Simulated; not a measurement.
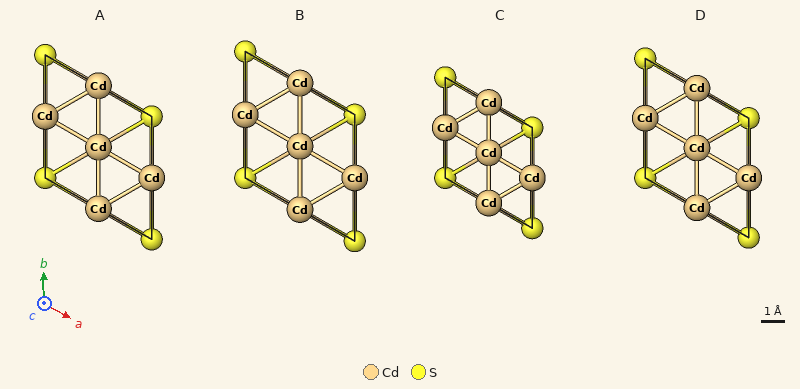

4 geometries from one relaxation of a crystal of Cd$_{3}$S$_{2}$ (a generated structure, set up in P6/mmm) (coarse preliminary run), in shuffled order. The picture is a ball-and-stick view of the cell of the calculation, seen along the c axis.

Method: DFT PBE, scalar-relativistic, plane waves, PAW. Settings: plane-wave cutoff 420 eV; k-point mesh 6 × 6 × 4; occupations gaussian; smearing width 0.1 eV; no spin polarisation; cell and atoms relaxed; force threshold 0.04 eV/Å; at most 70 steps.

Question: Order the frames from highest to lowest energy.

Answer: C, D, A, B. They are steps 0, 4, 7, 17, at +2325 meV per atom, +335 meV per atom, +185 meV per atom relative to the last. After 14 accepted moves (17 points after the start) the energy has fallen by 2325 meV per atom. Largest force component: 4.7 eV/Å at the start, 0.02 eV/Å at the end. Pressure: 61.31 GPa at the start and 0.15 GPa at the end. The line search rejected the trial step at point 10 of the run, counted from 0. At 2 points the geometry stayed and the basis and grid were re-selected for the new cell (energy shift of 50.2 meV per atom at most each time). The largest moves relative to the cell, 0.53 Å, are those of S atoms. Cd stays in place. The volume changes by +22.2 %, with a = b 4.462 → 5.613 Å (+25.8 %), c 6.763 → 5.222 Å (−22.8 %). Some distances before and after: S–S 4.076 → 2.097 Å, Cd–S 2.604 → 3.212 Å, Cd–Cd 2.231 → 2.806 Å, S–S 2.687 → 3.125 Å. New near contacts form: S–S (4.08 → 2.10 Å). The space group stays P6/mmm (No. 191).

Run time: the PBE cell relaxation behind this (5 atoms in its input) took 82 s of wall time on one thread of Intel Xeon Platinum 8488C (Sapphire Rapids), with a peak memory of 0.5 GiB. The command was `dft run input.yaml --threads 1 --pin off --max-ram 2560MiB --backend cpu --events-out ev --progress --plain --runs-dir out`. The host was shared with other jobs. The program was a development build.
